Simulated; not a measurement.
## CuI: molecular dynamics (part 1 of 3)

- system: CuI (P6₃mc, 16 atoms in the cell)
- method: DFT, PBEsol, plane waves, PAW, no spin polarisation

The structure was built on a prototype by a generator. The geometry comes from this level: r2SCAN. It belongs to a series of runs on one base structure; here: NVT, Nosé–Hoover thermostat at 100 K. Figures and captions count atoms from 1; the log counts them from 0 in places.

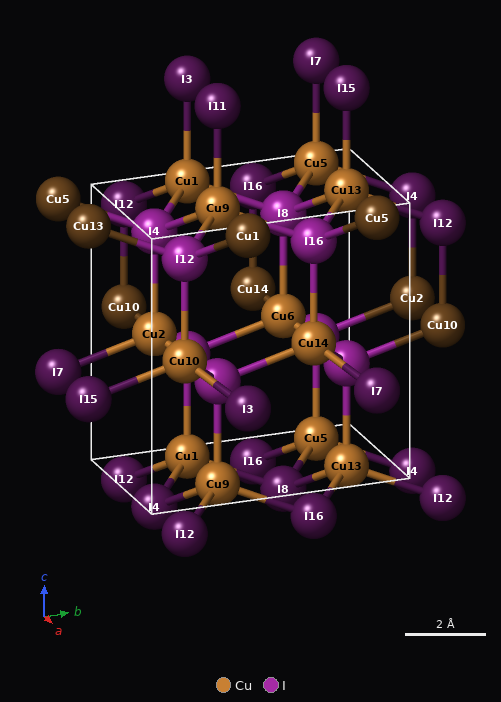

*The starting structure (ball-and-stick view of the cell of the calculation, seen slightly off an axis; neighbours outside the cell are drawn fainter; atoms are numbered from 1 in the order of the input). An atom can appear more than once, as a periodic image.*

Near neighbours in the periodic cell (some may lie outside the picture): Cu has 4 I at 2.60 to 2.61 Å; I has 4 Cu at 2.60 to 2.61 Å.

Key numbers:

| quantity | value |
| --- | --- |
| outcome | finished |
| mean temperature over the second half | 83 K |
| trajectory | 20 steps, 30 fs |
| ensemble | nvt_nose_hoover |
| temperature in the input | 100 K |
| time step | 1.5 fs |
| space group of the start (tolerance 0.01 Å) | P6₃mc (186) |
| electrons treated | 288 |
| potential energy (free energy of the electrons) (last step) | −112170.1197 eV |
| Fermi energy (last step) | 8.840 eV |
| largest force (length of the vector) (last step) | 0.426 eV/Å |
| hardware | 4 threads of Arm Neoverse V1, 112 GiB of memory available, shared host |
| wall time | 6.3 min (CPU time 25 min) |
| peak memory | 2.2 GiB |

Notes:

So short a trajectory is not equilibrated.

The input:
```yaml
crystal:
  lattice:
    - [8.4929130857, 0.0, 0.0]
    - [-4.2464565429, 7.3550784844, 0.0]
    - [0.0, 0.0, 7.0005587027]
  atoms:
    - { symbol: Cu, position: [0.1666666667, 0.3333333333, 0.0015351611] }
    - { symbol: Cu, position: [0.3333333333, 0.1666666667, 0.5015351611] }
    - { symbol: I, position: [0.1666666667, 0.3333333333, 0.3734648389] }
    - { symbol: I, position: [0.3333333333, 0.1666666667, 0.8734648389] }
    - { symbol: Cu, position: [0.1666666667, 0.8333333333, 0.0015351611] }
    - { symbol: Cu, position: [0.3333333333, 0.6666666667, 0.5015351611] }
    - { symbol: I, position: [0.1666666667, 0.8333333333, 0.3734648389] }
    - { symbol: I, position: [0.3333333333, 0.6666666667, 0.8734648389] }
    - { symbol: Cu, position: [0.6666666667, 0.3333333333, 0.0015351611] }
    - { symbol: Cu, position: [0.8333333333, 0.1666666667, 0.5015351611] }
    - { symbol: I, position: [0.6666666667, 0.3333333333, 0.3734648389] }
    - { symbol: I, position: [0.8333333333, 0.1666666667, 0.8734648389] }
    - { symbol: Cu, position: [0.6666666667, 0.8333333333, 0.0015351611] }
    - { symbol: Cu, position: [0.8333333333, 0.6666666667, 0.5015351611] }
    - { symbol: I, position: [0.6666666667, 0.8333333333, 0.3734648389] }
    - { symbol: I, position: [0.8333333333, 0.6666666667, 0.8734648389] }
kpoints:
  mp_grid: { grid: [3, 3, 2] }
hamiltonian:
  xc: pbesol
scf:
  occupations: { method: fermi_dirac, width: 0.02 }
md:
  ensemble: nvt_nose_hoover
  temperature: 100
  timestep: 1.5
  n_steps: 20
  initial_velocities: maxwell_boltzmann
  seed: 9396
```

Launch command:
```bash
dft run input.yaml --threads 4 --pin off --max-ram 3686MiB --backend cpu --events-out ev --progress --plain --runs-dir out
```

What the program printed:
```
Warning: md: disabling space-group detection — thermal motion breaks the input geometry's symmetry, so no spatial operation reduces the k-mesh or symmetrises the density; time reversal is kept, so that k and −k are solved as one point where they differ and the mesh holds both, and exact exchange and, on two spinor components, a DFT+U term hold to it where the run has them: on two components no moment then forms, and a state that bears one, which a typed moment (crystal.atoms[].spin; refused beside efield: under a hybrid functional) reaches, can lie lower, under hf by electronvolts; crystal.symmetry.detect: false (a key that needs symmetry detection or time reversal refuses this as the deck is read) with time_reversal: false beside it drops time reversal too
Engine: dft, aarch64-unknown-linux-gnu
Pseudopotentials: kind: paw
Pseudopotential: Cu, paw, valence charge 19, recommended cutoff 420 eV (normal), Cu.paw
Pseudopotential: I, paw, valence charge 17, recommended cutoff 420 eV (normal), I.paw
Functional definition: PBEsol
  exchange = pbesol_x
  correlation = pbesol_c
Crystal: 16 atoms, lattice volume = 437.297 Å³
Basis set: ecut = 420 eV, 8561 PW (Γ), exchange–correlation on 120×120×96 points (8 copies of the dense FFT grid, shifted against one another)
Bands: 173, of which v1, the nominal top of the filled ones, is band 144 counted from 1 (143 counted from 0)
Symmetry: 1 space group operations
k-points: 10 of 18 (time reversal used)
Non-local potential: Cu, projectors of the file, l = 0: 3, l = 1: 2, l = 2: 3, l = 3: 1
Non-local potential: I, projectors of the file, l = 0: 2, l = 1: 2, l = 2: 2, l = 3: 2
PAW form: soft (Blöchl's): semilocal exchange-correlation on the pseudo side does not see the compensation charge
PAW frozen core: Cu, regenerated for the run's functional, and the local potential with it (the file was generated under x = pbe(κ = 0.804, μ = 0.2195149727645171), c = pbe(β = 0.06672455060314922))
PAW frozen core: I, regenerated for the run's functional, and the local potential with it (the file was generated under x = pbe(κ = 0.804, μ = 0.2195149727645171), c = pbe(β = 0.06672455060314922))
PAW one-centre angular grid: Cu, 590 points (default); XC on 64 Gauss nodes
PAW one-centre angular grid: I, 590 points (default); XC on 64 Gauss nodes
Initial density: superposition of atomic densities (neutral atoms: chi_scale 0, normalization atom), corrected by the library's trained network
Initial wavefunctions: pseudopotential atomic-orbital guess
Functional: x = pbesol(κ = 0.804, μ = 0.12345679012345678), c = pbesol(β = 0.046)
SCF iter   1: F=—  HF=-112170.217459 eV  |F-HF|=—  |Δ(HF+E_count)|=         —  Δρ=8.41e-3  dr2=1.81e-1  ethr=1.77e-3  ⟨swp⟩=6.5  Hψ=6801  notcnv=0  defer=66
preconditioner: auto → Resta (q_TF=auto, 2.545 Å⁻¹)  ε∞=7.0  [insulator: Δε(μ)=1.014 eV  Ē_g=8.677 eV  σ=0.020 eV  W_gap=1.00  n_scr=130 (ndim 8)  ℏωp=21.3 eV  f_vac=0.168  D(μ)=0.00/eV (n_scr^D=0)  ε∞_Penn≈7.0]
SCF iter   2: F=—  HF=-112170.208486 eV  |F-HF|=—  |Δ(HF+E_count)|=   8.97e-3  Δρ=6.14e-3  dr2=1.02e-1  ethr=6.30e-5  ⟨swp⟩=2.1  Hψ=3501  notcnv=0  defer=223
SCF iter   3: F=—  HF=-112170.176102 eV  |F-HF|=—  |Δ(HF+E_count)|=   3.24e-2  Δρ=1.44e-3  dr2=9.95e-3  ethr=3.52e-5  ⟨swp⟩=2.0  Hψ=2121  notcnv=0  defer=223
SCF iter   4: F=—  HF=-112170.174746 eV  |F-HF|=—  |Δ(HF+E_count)|=   1.36e-3  Δρ=3.30e-4  dr2=4.74e-4  ethr=3.45e-6  ⟨swp⟩=2.0  Hψ=2294  notcnv=0  defer=223
SCF iter   5: F=—  HF=-112170.175003 eV  |F-HF|=—  |Δ(HF+E_count)|=   2.57e-4  Δρ=1.36e-4  dr2=1.49e-4  ethr=1.65e-7  ⟨swp⟩=2.9  Hψ=3101  notcnv=0  defer=223
SCF iter   6: F=—  HF=-112170.175108 eV  |F-HF|=—  |Δ(HF+E_count)|=   1.04e-4  Δρ=5.24e-5  dr2=9.90e-6  ethr=5.18e-8  ⟨swp⟩=2.0  Hψ=2227  notcnv=0  defer=223
SCF iter   7: F=—  HF=-112170.174966 eV  |F-HF|=—  |Δ(HF+E_count)|=   1.42e-4  Δρ=3.51e-5  dr2=4.12e-6  ethr=3.44e-9  ⟨swp⟩=2.0  Hψ=2877  notcnv=0  defer=223
SCF iter   8: F=—  HF=-112170.174971 eV  |F-HF|=—  |Δ(HF+E_count)|=   5.11e-6  Δρ=6.72e-5  dr2=1.22e-5  ethr=1.43e-9  ⟨swp⟩=2.0  Hψ=2947  notcnv=0  defer=223  recentre
SCF iter   9: F=—  HF=-112170.174969 eV  |F-HF|=—  |Δ(HF+E_count)|=   2.51e-6  Δρ=6.27e-6  dr2=1.78e-7  ethr=1.43e-9  ⟨swp⟩=2.0  Hψ=2947  notcnv=0  defer=223
SCF iter  10: F=—  HF=-112170.174969 eV  |F-HF|=—  |Δ(HF+E_count)|=   2.47e-7  Δρ=3.12e-6  dr2=3.89e-8  ethr=6.19e-11  ⟨swp⟩=2.0  Hψ=2562  notcnv=0  defer=223
SCF iter  11: F=—  HF=-112170.174969 eV  |F-HF|=—  |Δ(HF+E_count)|=   5.42e-8  Δρ=4.98e-6  dr2=6.78e-8  ethr=5.56e-12  ⟨swp⟩=4.3  Hψ=5380  notcnv=0
SCF iter  12: F=-112170.174969 eV  HF=-112170.174969 eV  |F-HF|=3.93e-10  |Δ(HF+E_count)|=   1.68e-8  Δρ=1.07e-6  dr2=4.42e-9  ethr=5.56e-12  ⟨swp⟩=3.0  Hψ=5537  notcnv=0
SCF 1 converged in 12 iterations: F = -112170.174969 eV  dr2 = 4.42e-9
  greatest PAW one-centre occupation: 1.000 electrons in one spin orbital (limit 2), on the Cu atom at site 9 (counted from 0), in its partial waves of l = 0
md step     0: t =     0.00 fs  T =   100.0 K  F+E_penalty+E_count = -112170.17496883 eV  E_kin = 0.193890 eV  conserved = -112169.98107883 eV  (12 SCF iters)
Initial density: handed on by an earlier stage of this run
Initial wavefunctions: those handed on with the density
iter 1 solved again at ethr=9.83e-8 eV; its pass at ethr=3.10e-3 eV (dr2=2.83e-4 eV) is discarded
SCF iter   1: F=—  HF=-112170.175168 eV  |F-HF|=—  |Δ(HF+E_count)|=         —  Δρ=1.90e-4  dr2=2.67e-4  ethr=9.83e-8  ⟨swp⟩=6.2  Hψ=7867  notcnv=0  defer=1
preconditioner: auto → Resta (q_TF=auto, 2.545 Å⁻¹)  ε∞=6.9  [insulator: Δε(μ)=1.097 eV  Ē_g=8.743 eV  σ=0.020 eV  W_gap=1.00  n_scr=130 (ndim 8)  ℏωp=21.3 eV  f_vac=0.163  D(μ)=0.00/eV (n_scr^D=0)  ε∞_Penn≈6.9]
SCF iter   2: F=—  HF=-112170.175126 eV  |F-HF|=—  |Δ(HF+E_count)|=   4.28e-5  Δρ=1.03e-4  dr2=7.02e-5  ethr=9.27e-8  ⟨swp⟩=2.7  Hψ=2493  notcnv=0  defer=1
SCF iter   3: F=—  HF=-112170.175126 eV  |F-HF|=—  |Δ(HF+E_count)|=   9.27e-8  Δρ=1.63e-4  dr2=7.43e-5  ethr=2.44e-8  ⟨swp⟩=2.0  Hψ=3126  notcnv=0  defer=1
SCF iter   4: F=—  HF=-112170.175113 eV  |F-HF|=—  |Δ(HF+E_count)|=   1.28e-5  Δρ=2.02e-5  dr2=1.78e-6  ethr=2.44e-8  ⟨swp⟩=2.0  Hψ=3149  notcnv=0  defer=1
SCF iter   5: F=—  HF=-112170.174880 eV  |F-HF|=—  |Δ(HF+E_count)|=   2.33e-4  Δρ=6.60e-6  dr2=2.67e-7  ethr=6.19e-10  ⟨swp⟩=2.0  Hψ=2179  notcnv=0  defer=1
SCF iter   6: F=—  HF=-112170.174880 eV  |F-HF|=—  |Δ(HF+E_count)|=   1.89e-7  Δρ=1.48e-5  dr2=5.96e-7  ethr=9.29e-11  ⟨swp⟩=2.0  Hψ=3129  notcnv=0  defer=1  recentre
SCF iter   7: F=—  HF=-112170.174880 eV  |F-HF|=—  |Δ(HF+E_count)|=   1.45e-7  Δρ=2.19e-6  dr2=2.36e-8  ethr=9.29e-11  ⟨swp⟩=2.0  Hψ=3129  notcnv=0  defer=1
SCF iter   8: F=-112170.174880 eV  HF=-112170.174880 eV  |F-HF|=9.31e-10  |Δ(HF+E_count)|=   1.46e-8  Δρ=9.62e-7  dr2=3.60e-9  ethr=5.56e-12  ⟨swp⟩=4.0  Hψ=5370  notcnv=0
SCF 2 converged in 8 iterations: F = -112170.174880 eV  dr2 = 3.60e-9
  greatest PAW one-centre occupation: 1.000 electrons in one spin orbital (limit 2), on the Cu atom at site 5 (counted from 0), in its partial waves of l = 0
md step     1: t =     1.50 fs  T =   100.0 K  F+E_penalty+E_count = -112170.17487970 eV  E_kin = 0.193801 eV  conserved = -112169.98107878 eV  (8 SCF iters)
[... from here on the SCF iterations and repeated set-up lines of each step are left out, up to the last step ...]
SCF 3 converged in 8 iterations: F = -112170.174459 eV  dr2 = 2.96e-9
md step     2: t =     3.00 fs  T =    99.7 K  F+E_penalty+E_count = -112170.17445946 eV  E_kin = 0.193381 eV  conserved = -112169.98107858 eV  (8 SCF iters)
SCF 4 converged in 8 iterations: F = -112170.173710 eV  dr2 = 2.64e-9
md step     3: t =     4.50 fs  T =    99.4 K  F+E_penalty+E_count = -112170.17370981 eV  E_kin = 0.192632 eV  conserved = -112169.98107828 eV  (8 SCF iters)
SCF 5 converged in 8 iterations: F = -112170.172634 eV  dr2 = 3.21e-9
md step     4: t =     6.00 fs  T =    98.8 K  F+E_penalty+E_count = -112170.17263410 eV  E_kin = 0.191558 eV  conserved = -112169.98107787 eV  (8 SCF iters)
SCF 6 converged in 2 iterations: F = -112170.171237 eV  dr2 = 1.60e-9
md step     5: t =     7.50 fs  T =    98.1 K  F+E_penalty+E_count = -112170.17123731 eV  E_kin = 0.190163 eV  conserved = -112169.98107739 eV  (2 SCF iters)
SCF 7 converged in 3 iterations: F = -112170.169526 eV  dr2 = 9.39e-10
md step     6: t =     9.00 fs  T =    97.2 K  F+E_penalty+E_count = -112170.16952604 eV  E_kin = 0.188456 eV  conserved = -112169.98107688 eV  (3 SCF iters)
SCF 8 converged in 2 iterations: F = -112170.167508 eV  dr2 = 2.60e-9
md step     7: t =    10.50 fs  T =    96.2 K  F+E_penalty+E_count = -112170.16750846 eV  E_kin = 0.186445 eV  conserved = -112169.98107630 eV  (2 SCF iters)
SCF 9 converged in 2 iterations: F = -112170.165194 eV  dr2 = 5.88e-9
md step     8: t =    12.00 fs  T =    95.0 K  F+E_penalty+E_count = -112170.16519432 eV  E_kin = 0.184140 eV  conserved = -112169.98107563 eV  (2 SCF iters)
SCF 10 converged in 3 iterations: F = -112170.162595 eV  dr2 = 2.39e-9
md step     9: t =    13.50 fs  T =    93.6 K  F+E_penalty+E_count = -112170.16259484 eV  E_kin = 0.181555 eV  conserved = -112169.98107487 eV  (3 SCF iters)
SCF 11 converged in 8 iterations: F = -112170.159723 eV  dr2 = 4.07e-9
md step    10: t =    15.00 fs  T =    92.2 K  F+E_penalty+E_count = -112170.15972270 eV  E_kin = 0.178702 eV  conserved = -112169.98107394 eV  (8 SCF iters)
SCF 12 converged in 3 iterations: F = -112170.156592 eV  dr2 = 1.27e-8
md step    11: t =    16.50 fs  T =    90.6 K  F+E_penalty+E_count = -112170.15659196 eV  E_kin = 0.175596 eV  conserved = -112169.98107290 eV  (3 SCF iters)
SCF 13 converged in 3 iterations: F = -112170.153218 eV  dr2 = 1.53e-8
md step    12: t =    18.00 fs  T =    88.8 K  F+E_penalty+E_count = -112170.15321799 eV  E_kin = 0.172255 eV  conserved = -112169.98107183 eV  (3 SCF iters)
SCF 14 converged in 3 iterations: F = -112170.149617 eV  dr2 = 1.81e-9
md step    13: t =    19.50 fs  T =    87.0 K  F+E_penalty+E_count = -112170.14961743 eV  E_kin = 0.168694 eV  conserved = -112169.98107070 eV  (3 SCF iters)
SCF 15 converged in 2 iterations: F = -112170.145808 eV  dr2 = 4.93e-9
md step    14: t =    21.00 fs  T =    85.1 K  F+E_penalty+E_count = -112170.14580800 eV  E_kin = 0.164934 eV  conserved = -112169.98106942 eV  (2 SCF iters)
SCF 16 converged in 2 iterations: F = -112170.141809 eV  dr2 = 1.26e-8
md step    15: t =    22.50 fs  T =    83.0 K  F+E_penalty+E_count = -112170.14180855 eV  E_kin = 0.160995 eV  conserved = -112169.98106804 eV  (2 SCF iters)
SCF 17 converged in 3 iterations: F = -112170.137639 eV  dr2 = 6.45e-9
md step    16: t =    24.00 fs  T =    80.9 K  F+E_penalty+E_count = -112170.13763887 eV  E_kin = 0.156895 eV  conserved = -112169.98106666 eV  (3 SCF iters)
SCF 18 converged in 2 iterations: F = -112170.133320 eV  dr2 = 7.32e-9
md step    17: t =    25.50 fs  T =    78.7 K  F+E_penalty+E_count = -112170.13331958 eV  E_kin = 0.152658 eV  conserved = -112169.98106533 eV  (2 SCF iters)
SCF 19 converged in 3 iterations: F = -112170.128872 eV  dr2 = 9.91e-9
md step    18: t =    27.00 fs  T =    76.5 K  F+E_penalty+E_count = -112170.12887206 eV  E_kin = 0.148306 eV  conserved = -112169.98106399 eV  (3 SCF iters)
SCF 20 converged in 3 iterations: F = -112170.124318 eV  dr2 = 2.55e-9
md step    19: t =    28.50 fs  T =    74.2 K  F+E_penalty+E_count = -112170.12431833 eV  E_kin = 0.143860 eV  conserved = -112169.98106262 eV  (3 SCF iters)
iter 1 solved again at ethr=7.24e-8 eV; its pass at ethr=3.10e-3 eV (dr2=2.08e-4 eV) is discarded
SCF iter   1: F=—  HF=-112170.119962 eV  |F-HF|=—  |Δ(HF+E_count)|=         —  Δρ=1.64e-4  dr2=2.08e-4  ethr=7.24e-8  ⟨swp⟩=3.9  Hψ=8531  notcnv=0
SCF iter   2: F=—  HF=-112170.119935 eV  |F-HF|=—  |Δ(HF+E_count)|=   2.72e-5  Δρ=8.84e-5  dr2=5.44e-5  ethr=7.22e-8  ⟨swp⟩=2.3  Hψ=2411  notcnv=0
SCF iter   3: F=—  HF=-112170.119889 eV  |F-HF|=—  |Δ(HF+E_count)|=   4.54e-5  Δρ=1.43e-4  dr2=5.67e-5  ethr=1.89e-8  ⟨swp⟩=2.0  Hψ=3170  notcnv=0
SCF iter   4: F=—  HF=-112170.119909 eV  |F-HF|=—  |Δ(HF+E_count)|=   1.94e-5  Δρ=1.81e-5  dr2=1.40e-6  ethr=1.89e-8  ⟨swp⟩=2.0  Hψ=3170  notcnv=0
SCF iter   5: F=—  HF=-112170.119681 eV  |F-HF|=—  |Δ(HF+E_count)|=   2.28e-4  Δρ=6.30e-6  dr2=2.22e-7  ethr=4.87e-10  ⟨swp⟩=2.0  Hψ=2196  notcnv=0
SCF iter   6: F=—  HF=-112170.119681 eV  |F-HF|=—  |Δ(HF+E_count)|=   1.59e-7  Δρ=1.40e-5  dr2=5.25e-7  ethr=7.71e-11  ⟨swp⟩=2.0  Hψ=3160  notcnv=0  recentre
SCF iter   7: F=—  HF=-112170.119681 eV  |F-HF|=—  |Δ(HF+E_count)|=   1.31e-7  Δρ=1.80e-6  dr2=1.63e-8  ethr=7.71e-11  ⟨swp⟩=2.0  Hψ=3160  notcnv=0
SCF iter   8: F=-112170.119681 eV  HF=-112170.119681 eV  |F-HF|=2.88e-9  |Δ(HF+E_count)|=   1.25e-8  Δρ=1.12e-6  dr2=4.06e-9  ethr=5.56e-12  ⟨swp⟩=4.0  Hψ=5370  notcnv=0
SCF 21 converged in 8 iterations: F = -112170.119681 eV  dr2 = 4.06e-9
md step    20: t =    30.00 fs  T =    71.9 K  F+E_penalty+E_count = -112170.11968085 eV  E_kin = 0.139344 eV  conserved = -112169.98106115 eV  (8 SCF iters)
```

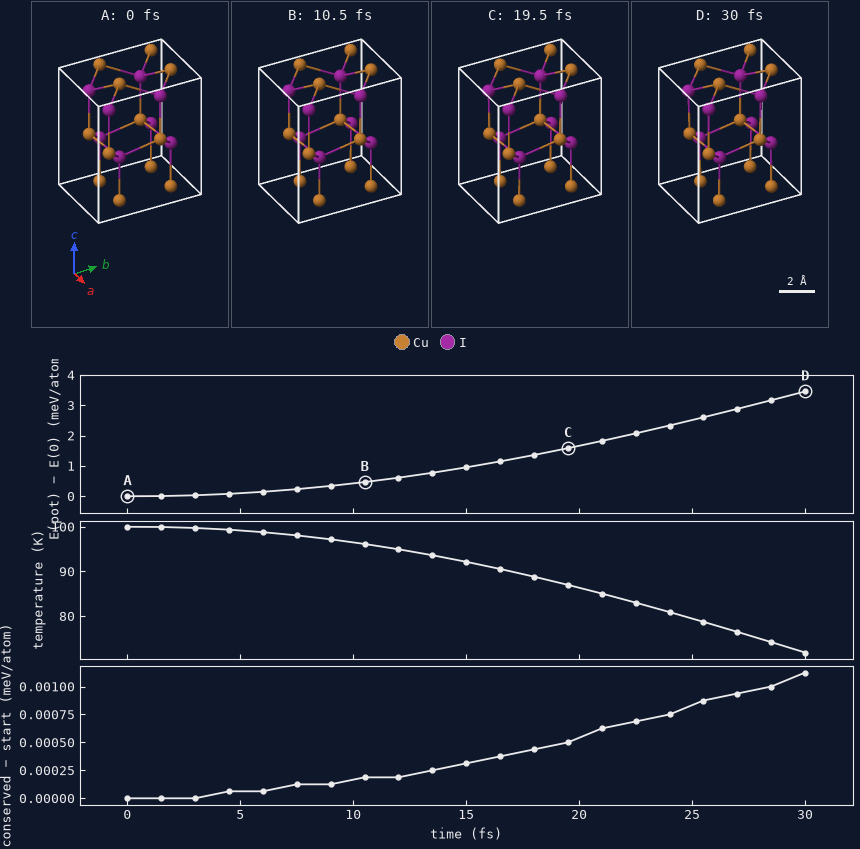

*Frames of the molecular dynamics (ball-and-stick, simulation cell, seen slightly off an axis) above the curves, on which the letters mark them.*

The trajectory kept here has 21 frames over 30 fs. The temperature starts at 100 K, ranges from 72 to 100 K and averages 83 K over the second half. The potential energy ends 3.5 meV/atom above its first value. The conserved quantity stays within 0.0011 meV/atom. With the common drift removed, the root-mean-square displacement is 0.05 Å, and Cu2 has moved furthest (0.08 Å).
